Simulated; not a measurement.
**Run report: Ti6Pb5O15, single-point calculation (part 1 of 2)**

- system: Ti6Pb5O15 (slab, 26 atoms in the cell)
- method: DFT PBEsol, scalar-relativistic, plane waves, PAW, no spin polarisation

It belongs to a series of runs on one base structure; here: (1 1 1) slab cut from the bulk. Figures and captions count atoms from 1; the log counts them from 0 in places.

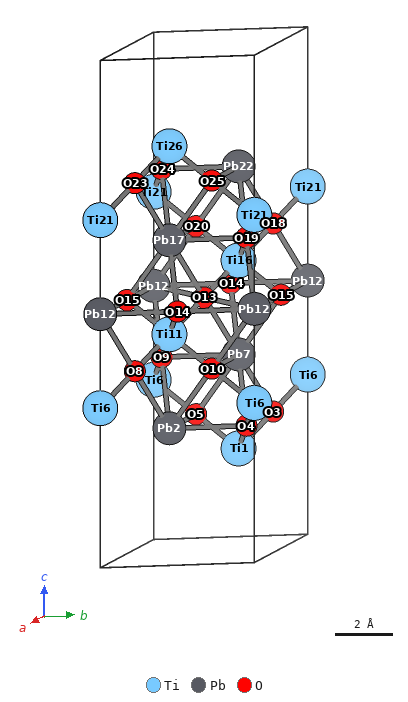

Fig. 1: The structure as given in the input (ball-and-stick view of the cell of the calculation, with the vacuum cut short, seen slightly off an axis; atoms are numbered from 1 in the order of the input). An atom can appear more than once, as a periodic image.

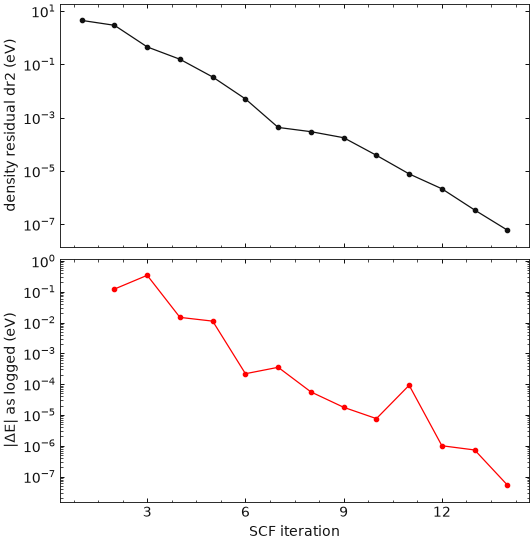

Fig. 2: Convergence of the self-consistent field: density residual dr2 and size of the energy change against the SCF iteration. The residual falls at every step.

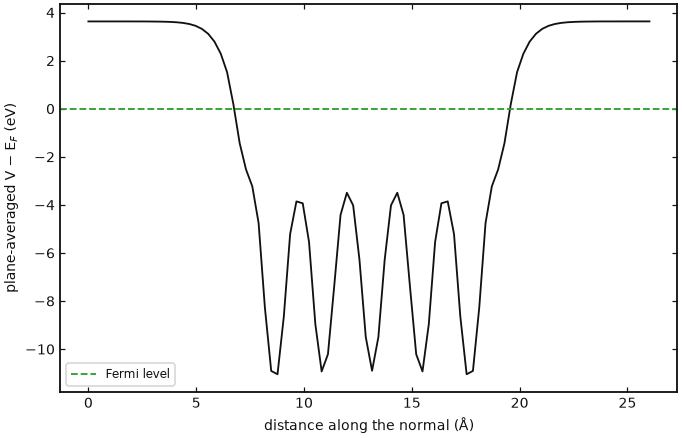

Fig. 3: Plane average of the electrostatic potential energy of an electron across the cell, from the Fermi level. The vacuum level lies 3.63 eV above the Fermi level.

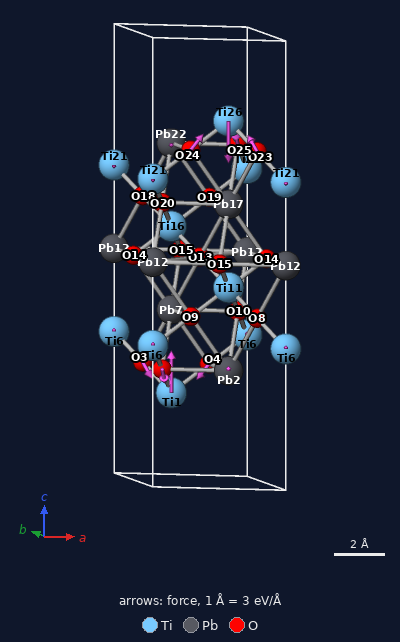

Fig. 4: Forces on the atoms as pink arrows (ball-and-stick view of the cell of the calculation, with the vacuum cut short, seen slightly off an axis; atoms are numbered from 1 in the order of the input); the smallest are left out. The largest act on Ti1, Ti26 (5.23 eV/Å); O3, O4, O5, O23, O24, O25 (2.56 eV/Å). The geometry is not a stationary point of this energy.

The input and output of the run follow.

Input file:
```yaml
crystal:
  lattice:
    - [5.5427679597, 0.0, 0.0]
    - [-2.7713839798, 4.8001778604, 0.0]
    - [0.0, 0.0, 26.3141277199]
  atoms:
    - { symbol: Ti, position: [0.3333333333, 0.6666666667, 0.2850179979] }
    - { symbol: Pb, position: [0.6666666667, 0.3333333333, 0.3280143983] }
    - { symbol: O, position: [0.1666666667, 0.8333333333, 0.3280143983] }
    - { symbol: O, position: [0.6666666667, 0.8333333333, 0.3280143983] }
    - { symbol: O, position: [0.1666666667, 0.3333333333, 0.3280143983] }
    - { symbol: Ti, position: [0.0, 0.0, 0.3710107988] }
    - { symbol: Pb, position: [0.3333333333, 0.6666666667, 0.4140071992] }
    - { symbol: O, position: [0.8333333333, 0.1666666667, 0.4140071992] }
    - { symbol: O, position: [0.3333333333, 0.1666666667, 0.4140071992] }
    - { symbol: O, position: [0.8333333333, 0.6666666667, 0.4140071992] }
    - { symbol: Ti, position: [0.6666666667, 0.3333333333, 0.4570035996] }
    - { symbol: Pb, position: [0.0, 0.0, 0.5] }
    - { symbol: O, position: [0.5, 0.5, 0.5] }
    - { symbol: O, position: [0.0, 0.5, 0.5] }
    - { symbol: O, position: [0.5, 0.0, 0.5] }
    - { symbol: Ti, position: [0.3333333333, 0.6666666667, 0.5429964004] }
    - { symbol: Pb, position: [0.6666666667, 0.3333333333, 0.5859928008] }
    - { symbol: O, position: [0.1666666667, 0.8333333333, 0.5859928008] }
    - { symbol: O, position: [0.6666666667, 0.8333333333, 0.5859928008] }
    - { symbol: O, position: [0.1666666667, 0.3333333333, 0.5859928008] }
    - { symbol: Ti, position: [0.0, 0.0, 0.6289892012] }
    - { symbol: Pb, position: [0.3333333333, 0.6666666667, 0.6719856017] }
    - { symbol: O, position: [0.8333333333, 0.1666666667, 0.6719856017] }
    - { symbol: O, position: [0.3333333333, 0.1666666667, 0.6719856017] }
    - { symbol: O, position: [0.8333333333, 0.6666666667, 0.6719856017] }
    - { symbol: Ti, position: [0.6666666667, 0.3333333333, 0.7149820021] }
basis:
  ecutwfc: 420
kpoints:
  mp_grid: { grid: [6, 6, 1] }
hamiltonian:
  xc: pbesol
scf:
  occupations: { method: gaussian, width: 0.05 }
output:
  forces: true
  eigenvalues: true
efield:
  axis: 3
  dipole_correction: true
  ramp_width: 0.04
```

Launched with:
```bash
dft run input.yaml --threads 4 --pin off --max-ram 9216MiB --backend cpu --events-out ev --progress --plain --runs-dir out
```

The program's output:
```
Engine: dft, x86_64-unknown-linux-gnu
Pseudopotentials: kind: paw
Pseudopotential: Ti, paw, valence charge 12, recommended cutoff 420 eV (normal), Ti.paw
Pseudopotential: Pb, paw, valence charge 14, recommended cutoff 420 eV (normal), Pb.paw
Pseudopotential: O, paw, valence charge 6, recommended cutoff 420 eV (normal), O.paw
Functional definition: PBEsol
  exchange = pbesol_x
  correlation = pbesol_c
Crystal: 26 atoms, lattice volume = 700.121 Å³
Basis set: ecut = 420 eV, 13743 PW (Γ), exchange–correlation on 80×80×360 points (8 copies of the dense FFT grid, shifted against one another)
Bands: 142, of which v1, the nominal top of the filled ones, is band 116 counted from 1 (115 counted from 0)
Symmetry: 6 space group operations
k-points: 7 of 36 (time reversal used)
Non-local potential: Ti, projectors of the file, l = 0: 3, l = 1: 2, l = 2: 3, l = 3: 1
Non-local potential: Pb, projectors of the file, l = 0: 2, l = 1: 2, l = 2: 2, l = 3: 2
Non-local potential: O, projectors of the file, l = 0: 2, l = 1: 2, l = 2: 1
PAW form: soft (Blöchl's): semilocal exchange-correlation on the pseudo side does not see the compensation charge
PAW frozen core: Ti, regenerated for the run's functional, and the local potential with it (the file was generated under x = pbe(κ = 0.804, μ = 0.2195149727645171), c = pbe(β = 0.06672455060314922))
PAW frozen core: Pb, regenerated for the run's functional, and the local potential with it (the file was generated under x = pbe(κ = 0.804, μ = 0.2195149727645171), c = pbe(β = 0.06672455060314922))
PAW frozen core: O, regenerated for the run's functional, and the local potential with it (the file was generated under x = pbe(κ = 0.804, μ = 0.2195149727645171), c = pbe(β = 0.06672455060314922))
PAW one-centre angular grid: Ti, 590 points (default); XC on 64 Gauss nodes
PAW one-centre angular grid: Pb, 590 points (default); XC on 64 Gauss nodes
PAW one-centre angular grid: O, 110 points (default); XC on 64 Gauss nodes
Initial density: superposition of atomic densities (neutral atoms: chi_scale 0, normalization atom), corrected by the library's trained network
Initial wavefunctions: pseudopotential atomic-orbital guess
Functional: x = pbesol(κ = 0.804, μ = 0.12345679012345678), c = pbesol(β = 0.046)
SCF iter   1: F=—  HF=-82045.449996 eV  |F-HF|=—  |Δ(HF+E_count)|=         —  Δρ=1.47e-2  dr2=4.44e0  ethr=1.77e-3  p=0.000 e·Å  D=6.35e-14 V/Å  ΔV_dip=-0.00 eV  dr2_dipole=1.38e-6  V_vac-E_F(+/−)=2.82/2.82 eV  ⟨swp⟩=6.9  Hψ=4328  notcnv=0  defer=4
efield: sawtooth ramp at fractional position 0.9800 (placed from the atoms, in the widest stretch of the axis that holds none; the zero of the levels goes with the place), width 0.0400; the density the first Hamiltonian is built on has a dipole p = 0.000 e·Å; the dipole correction subtracts the counter field D = 6.35e-14 V/Å, which shifts the + side's vacuum level by -0.00 eV against the − side's; the planar-averaged density in the ramp window peaks in size at 1.3e-5 e/Å³
preconditioner: auto → LDOS  [metal: Δε(μ)=0.005 eV  Ē_g=11.594 eV  σ=0.050 eV  W_gap=0.05  n_scr=114 (ndim 8)  ℏωp=19.0 eV  f_vac=0.493  D(μ)=24.29/eV (n_scr^D=176)  β→1.0]
SCF iter   2: F=—  HF=-82045.328037 eV  |F-HF|=—  |Δ(HF+E_count)|=   1.22e-1  Δρ=1.95e-2  dr2=2.91e0  ethr=1.77e-3  p=-0.000 e·Å  D=-3.85e-6 V/Å  ΔV_dip=0.00 eV  dr2_dipole=9.43e-5  V_vac-E_F(+/−)=3.35/3.35 eV  ⟨swp⟩=2.9  Hψ=1893  notcnv=0  defer=106
SCF iter   3: F=—  HF=-82044.987139 eV  |F-HF|=—  |Δ(HF+E_count)|=   3.41e-1  Δρ=2.90e-3  dr2=4.50e-1  ethr=1.25e-3  p=0.000 e·Å  D=2.10e-8 V/Å  ΔV_dip=-0.00 eV  dr2_dipole=1.20e-7  V_vac-E_F(+/−)=3.27/3.27 eV  ⟨swp⟩=2.4  Hψ=1490  notcnv=0  defer=106
SCF iter   4: F=—  HF=-82044.972454 eV  |F-HF|=—  |Δ(HF+E_count)|=   1.47e-2  Δρ=3.48e-3  dr2=1.55e-1  ethr=1.94e-4  p=0.000 e·Å  D=5.92e-8 V/Å  ΔV_dip=-0.00 eV  dr2_dipole=6.17e-5  V_vac-E_F(+/−)=3.54/3.54 eV  ⟨swp⟩=2.0  Hψ=1126  notcnv=0  defer=105
SCF iter   5: F=—  HF=-82044.961397 eV  |F-HF|=—  |Δ(HF+E_count)|=   1.11e-2  Δρ=1.53e-3  dr2=3.35e-2  ethr=6.70e-5  p=-0.000 e·Å  D=-9.09e-6 V/Å  ΔV_dip=0.00 eV  dr2_dipole=4.04e-6  V_vac-E_F(+/−)=3.62/3.62 eV  ⟨swp⟩=2.0  Hψ=1252  notcnv=0  defer=105
SCF iter   6: F=—  HF=-82044.961615 eV  |F-HF|=—  |Δ(HF+E_count)|=   2.18e-4  Δρ=7.98e-4  dr2=5.04e-3  ethr=1.44e-5  p=0.000 e·Å  D=1.53e-5 V/Å  ΔV_dip=-0.00 eV  dr2_dipole=1.46e-4  V_vac-E_F(+/−)=3.65/3.65 eV  ⟨swp⟩=2.0  Hψ=1366  notcnv=0  defer=105
SCF iter   7: F=—  HF=-82044.961263 eV  |F-HF|=—  |Δ(HF+E_count)|=   3.52e-4  Δρ=1.85e-4  dr2=4.30e-4  ethr=2.17e-6  p=-0.000 e·Å  D=-1.08e-5 V/Å  ΔV_dip=0.00 eV  dr2_dipole=6.16e-5  V_vac-E_F(+/−)=3.65/3.65 eV  ⟨swp⟩=2.1  Hψ=1532  notcnv=0  defer=105
SCF iter   8: F=—  HF=-82044.961319 eV  |F-HF|=—  |Δ(HF+E_count)|=   5.59e-5  Δρ=1.14e-4  dr2=2.98e-4  ethr=1.85e-7  p=0.000 e·Å  D=1.00e-5 V/Å  ΔV_dip=-0.00 eV  dr2_dipole=8.14e-5  V_vac-E_F(+/−)=3.64/3.64 eV  ⟨swp⟩=2.3  Hψ=1389  notcnv=0  defer=105
SCF iter   9: F=—  HF=-82044.961336 eV  |F-HF|=—  |Δ(HF+E_count)|=   1.77e-5  Δρ=1.04e-4  dr2=1.77e-4  ethr=1.28e-7  p=-0.000 e·Å  D=-7.05e-6 V/Å  ΔV_dip=0.00 eV  dr2_dipole=2.29e-5  V_vac-E_F(+/−)=3.64/3.64 eV  ⟨swp⟩=2.0  Hψ=905  notcnv=0  defer=105
SCF iter  10: F=—  HF=-82044.961329 eV  |F-HF|=—  |Δ(HF+E_count)|=   7.60e-6  Δρ=5.24e-5  dr2=3.87e-5  ethr=7.62e-8  p=0.000 e·Å  D=1.18e-6 V/Å  ΔV_dip=-0.00 eV  dr2_dipole=1.59e-6  V_vac-E_F(+/−)=3.64/3.64 eV  ⟨swp⟩=2.0  Hψ=905  notcnv=0  defer=105
SCF iter  11: F=—  HF=-82044.961421 eV  |F-HF|=—  |Δ(HF+E_count)|=   9.20e-5  Δρ=2.45e-5  dr2=7.76e-6  ethr=1.67e-8  p=-0.000 e·Å  D=-1.35e-7 V/Å  ΔV_dip=0.00 eV  dr2_dipole=1.94e-9  V_vac-E_F(+/−)=3.64/3.64 eV  ⟨swp⟩=2.0  Hψ=1062  notcnv=0  defer=105
SCF iter  12: F=—  HF=-82044.961422 eV  |F-HF|=—  |Δ(HF+E_count)|=   1.00e-6  Δρ=1.23e-5  dr2=2.15e-6  ethr=3.35e-9  p=0.000 e·Å  D=7.76e-8 V/Å  ΔV_dip=-0.00 eV  dr2_dipole=1.19e-8  V_vac-E_F(+/−)=3.64/3.64 eV  ⟨swp⟩=2.0  Hψ=1075  notcnv=0  defer=105
SCF iter  13: F=—  HF=-82044.961422 eV  |F-HF|=—  |Δ(HF+E_count)|=   7.29e-7  Δρ=4.04e-6  dr2=3.44e-7  ethr=9.25e-10  p=-0.000 e·Å  D=-1.11e-7 V/Å  ΔV_dip=0.00 eV  dr2_dipole=7.80e-9  V_vac-E_F(+/−)=3.64/3.64 eV  ⟨swp⟩=2.6  Hψ=1280  notcnv=0  defer=105
SCF iter  14: F=-82044.961422 eV  HF=-82044.961422 eV  |F-HF|=3.62e-8  |Δ(HF+E_count)|=   5.30e-8  Δρ=1.78e-6  dr2=6.05e-8  ethr=4.31e-11  p=-0.000 e·Å  D=-3.50e-8 V/Å  ΔV_dip=0.00 eV  dr2_dipole=1.24e-9  V_vac-E_F(+/−)=3.63/3.63 eV  ⟨swp⟩=15.7  Hψ=5287  notcnv=0
SCF 1 converged in 14 iterations: F = -82044.961422 eV  dr2 = 6.05e-8
  greatest PAW one-centre occupation: 0.999 electrons in one spin orbital (limit 2), on the Ti atom at site 10 (counted from 0), in its partial waves of l = 0
SCF converged after 14 iterations
Free energy (F): -82044.961422 eV
Harris-Foulkes:  -82044.961422 eV  (|F-HF|=3.62e-8)
Internal energy: -82044.932938 eV  (E = F + TS)
E sigma→0 (E₀):  -82044.947180 eV
Entropy (-TS):   -0.028484 eV (-1.096 meV/atom)
Fermi energy:    4.001835 eV
Dipole field:    D = -0.000025 V/Å  (p = -0.000098 e·Å, saw-weighted, corrected)
Work function:   Φ+ = 3.6348 eV   Φ− = 3.6342 eV
Levels:          The Fermi level and band energies are counted from a zero that moves with the ramp; work functions are not
```

The PBEsol single point behind this (26 atoms in its input) took 45 s on 4 threads of Intel Xeon at 2.5 GHz (Skylake/Cascade Lake), with a peak memory of 2.1 GiB. The host was shared with other jobs. The program was a development build.
